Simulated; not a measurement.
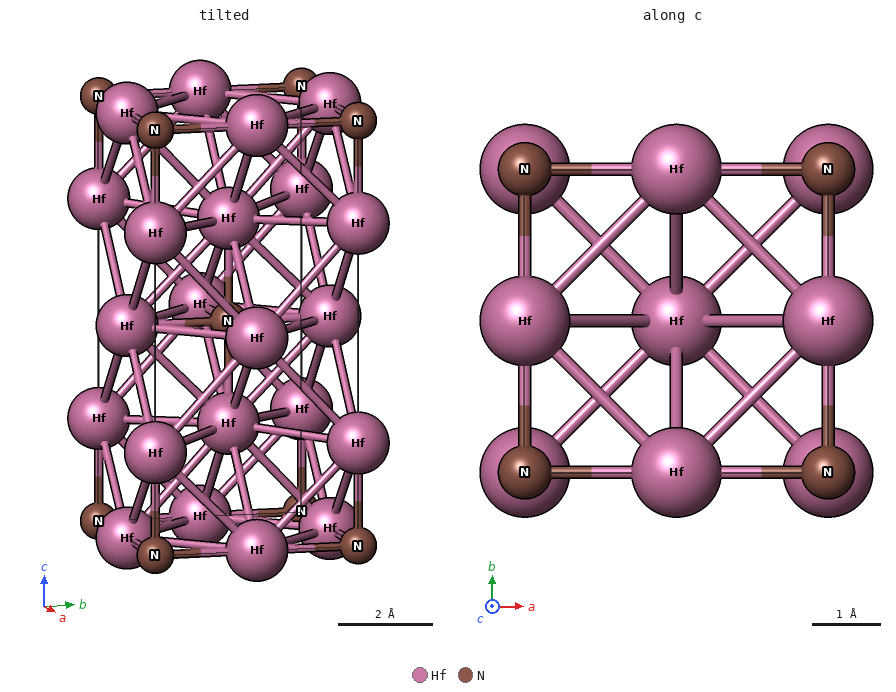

Structure drawing (ball-and-stick), viewed slightly off an axis and along the c axis. The conventional unit cell is drawn as a box. Cell: a = 4.49 Å, b = 4.49 Å, c = 9.20 Å, α = 90.00°, β = 90.00°, γ = 90.00°.

Provenance: a structure type filled with these elements by a generator (whether the compound takes this form wasn't checked). Earlier steps of the study may have refined or changed the cell and positions. It went into a calculation with the program.

Q: Summary of the structure:

A: The stoichiometry is Hf₄N. The lattice is body-centred tetragonal and the space group I4/mmm (No. 139). Cell content: 8 Hf, 2 N, that is 2 formula units. Counting atoms within bonding range gives coordination numbers of Hf 13 to 14 (mean 13.5) and N 6.

Theory: DFT PBE, scalar-relativistic, plane waves, PAW. Numerical settings: a 420 eV plane-wave basis, k-points about 0.16 Å⁻¹ apart, Gaussian smearing of 0.1 eV, no spin polarisation.

Q: How large a gap does the method give, if there is one?

A: No gap: in this calculation bands cross the Fermi level.

Q: What charge does Bader's analysis assign to each element?

A: Hf +0.35 to +0.67 e; N -2.05 e.

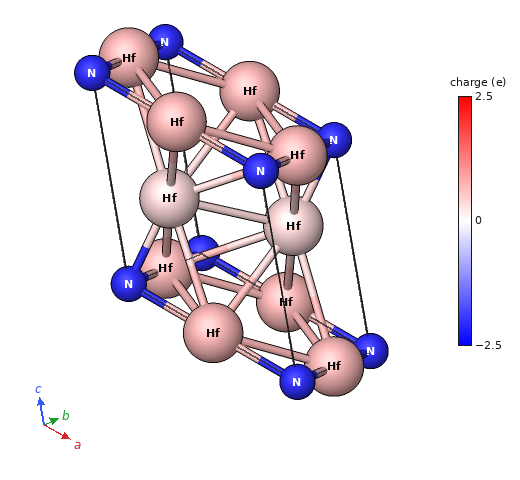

The atoms coloured by those charges. The run's cell of 5 atoms is drawn in a reduced setting, so axes and origin can differ from the first picture.

Q: Has the structure come to rest?

A: Yes. All forces vanish to within 0.01 eV/Å. The pressure is 0.0 GPa, close to zero.

Time and hardware: the PBE single point behind this (5 atoms in its input) took 4 min (wall time) on one thread of Arm Neoverse V2, with a peak memory of 1.3 GiB. Command: `dft run input.yaml --threads 1 --pin off --max-ram 3072MiB --backend cpu --events-out ev --progress --plain --runs-dir out`. The host was shared with other jobs. The program was a development build.
